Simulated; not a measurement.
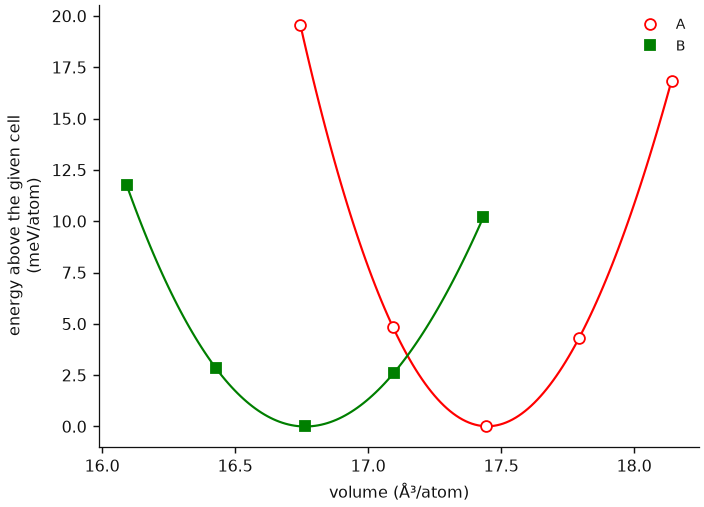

The figure compares two calculations of the energy against volume, each curve from its own zero. The first is for ZrCu, space group Pm-3m (No. 221) (cell built by us, not taken from a database).

The cell holds 2 atoms.

How it was computed, with an electronic-structure code: plane-wave density functional theory, PAW datasets, Gaussian smearing 0.05 eV: equation of state, the given cell scaled in volume with shape and atoms relaxed at each volume (as far as symmetry leaves them free); third-order Birch-Murnaghan fit. Level: PBEsol, no spin polarisation.

PAW set soft_2; wave cutoff 420 eV; k mesh 10×10×10.

In the second, Cu is replaced by Ir on all its sites, which gives ZrIr in the same structure.

**Which of A and B is the second calculation, and what did the change do?**

A. The equilibrium volume rises from 16.76 to 17.45 Å³/atom (+4.1 %) and the bulk modulus rises from 131 to 208 GPa (+59 %).

V0 and the bulk modulus come from third-order Birch–Murnaghan fits.

Time and hardware: 10 of the runs behind this (PBEsol single point; inputs of 2 atoms) needed 1 to 3.9 s of wall time each (median 1.1 s), on 4 threads (processor not recorded). The program was a development build.
